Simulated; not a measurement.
Structure of Bi:

```cif
data_structure
_symmetry_space_group_name_H-M 'Fm-3m'
_symmetry_Int_Tables_number 225
_cell_length_a 4.9807
_cell_length_b 4.9807
_cell_length_c 4.9807
_cell_angle_alpha 90.000
_cell_angle_beta 90.000
_cell_angle_gamma 90.000
_cell_volume 123.56
loop_
_atom_site_label
_atom_site_type_symbol
_atom_site_symmetry_multiplicity
_atom_site_Wyckoff_symbol
_atom_site_fract_x
_atom_site_fract_y
_atom_site_fract_z
_atom_site_occupancy
Bi1 Bi 4 a 0.00000 0.00000 0.00000 1
```

Structure used: the input geometry of an electronic-structure calculation (not necessarily at equilibrium); the starting structure was generated, so it need not be a known form of this composition.

Predict radii and indices of the first 5 visible rings (3 % of the strongest or more) for λ = 0.2066 Å and a flat detector at 940 mm.

Answer.
```json
{"ring": "1", "radius": "67.7 mm", "2θ (°)": "4.12", "d (Å)": "2.88", "hkl": "111"}
{"ring": "2", "radius": "78.2 mm", "2θ (°)": "4.75", "d (Å)": "2.49", "hkl": "200"}
{"ring": "3", "radius": "110.9 mm", "2θ (°)": "6.73", "d (Å)": "1.761", "hkl": "220"}
{"ring": "4", "radius": "130.2 mm", "2θ (°)": "7.89", "d (Å)": "1.502", "hkl": "311"}
{"ring": "5", "radius": "136.1 mm", "2θ (°)": "8.24", "d (Å)": "1.438", "hkl": "222"}
```

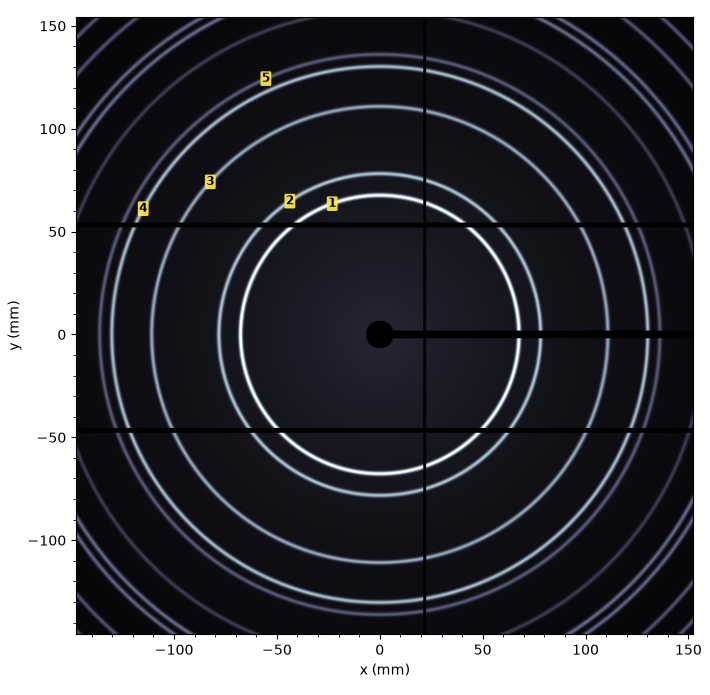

Simulated X-ray powder rings on a flat area detector normal to the beam: λ = 0.2066 Å, sample-to-detector distance 940 mm, axes in mm from the beam centre, beam polarised horizontally, for a fine-grained powder without texture. Kinematic intensities with B = 1.0 Å² for all atoms, without absorption; brightness goes as intensity to the power 0.5, clipped at the top. Reflections closer than the ring width show as one ring. The numbers mark the rings of the table.

The HSE06 single point behind this took 99 s on 4 threads (processor not recorded). The program was a development build.
